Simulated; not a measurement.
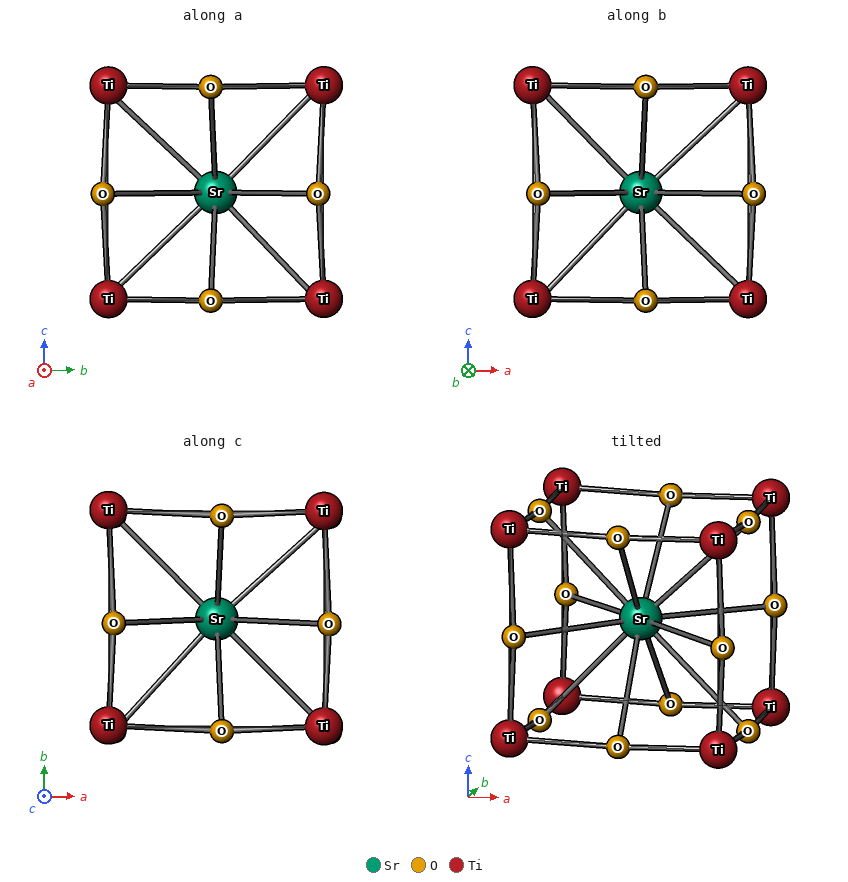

This ball-and-stick model is shown along the a axis, along the b axis, along the c axis and slightly off an axis. The outline marks the unit cell.

Lattice parameters: a = 3.959 Å, b = 3.958 Å, c = 3.926 Å, α = 89.94°, β = 90.07°, γ = 90.23°. Put a along x and b in the xy plane.

**From the views, write a POSCAR file, with free fractional coordinates to two decimals.**

```
Sr O Ti
1.0
     3.959    0.000    0.000
    -0.016    3.958    0.000
    -0.004    0.004    3.926
Sr O Ti
1 3 1
Direct
  0.50 0.50 0.50
  0.02 0.48 0.99
  0.02 0.98 0.49
  0.52 0.98 0.99
  0.00 0.00 0.00
```

It goes back to a generated cell, made by substituting some atoms of a known structure, with the atoms shaken. It is drawn as it came out of a relaxation with the program, DFT, PAW plane waves, PBE.

Time and hardware: the run behind this (5 atoms in its input) needed 3.6 min of wall time on 2 threads of Arm Neoverse V1, with a peak memory of 0.49 GiB. The host was shared, and the program was a development build.
